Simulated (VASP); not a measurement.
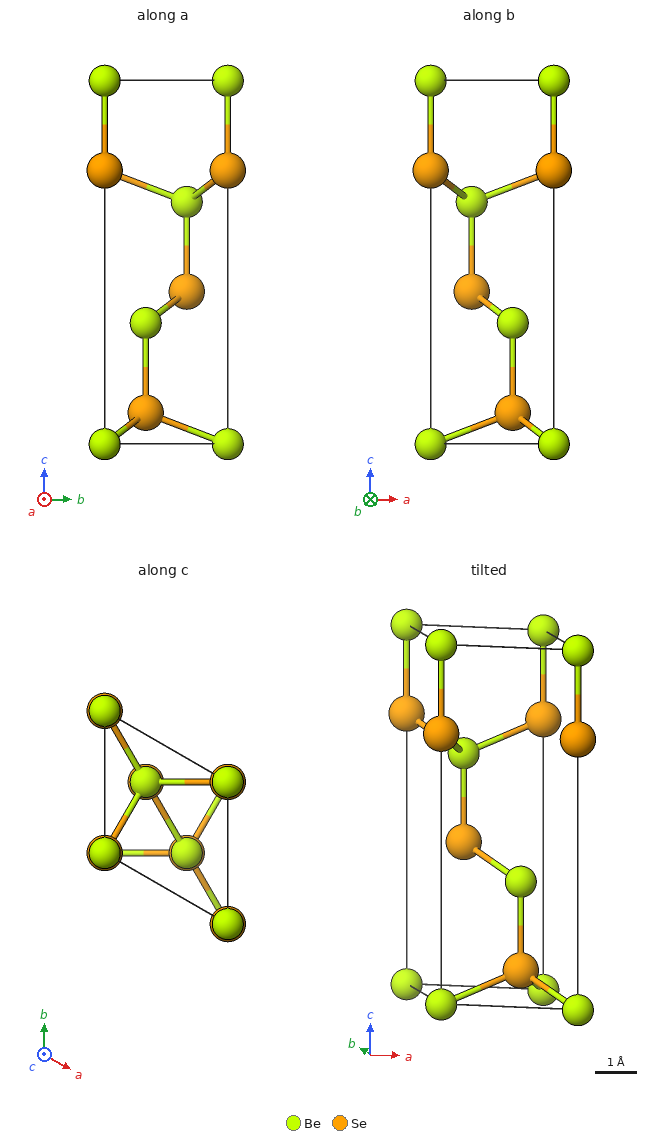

Ball-and-stick drawing of the structure, looking along the a axis, along the b axis, along the c axis and slightly off an axis. Thin lines show the conventional unit cell, with boundary atoms drawn in all their periodic places.

Lattice parameters: a = 3.539 Å, b = 3.539 Å, c = 9.047 Å, α = 90.00°, β = 90.00°, γ = 120.00°. Put a along x and b in the xy plane.

From the views, write a POSCAR file, with free fractional coordinates to two decimals.

```
Be Se
1.0
     3.539    0.000    0.000
    -1.770    3.065    0.000
     0.000    0.000    9.047
Be Se
3 3
Direct
  0.6667 0.3333 0.33
  0.3333 0.6667 0.67
  0.00 0.00 0.00
  0.6667 0.3333 0.08
  0.3333 0.6667 0.42
  0.00 0.00 0.75
```

Provenance: a structure type filled with these elements by a generator (whether the compound takes this form wasn't checked). The cell was then strained or its atoms displaced on purpose. A calculation with VASP used it as input.

At this level of theory the cell isn't at rest (compressed, at 5 GPa), so its distances can differ from those at equilibrium, the more so the softer the solid.

The PBE single point behind this (2 atoms in its input) needed 10 s (wall time) on one MPI rank of Intel Xeon 6975P-C. The command was `mpirun -np 1 vasp_std`. The host was shared with other jobs.
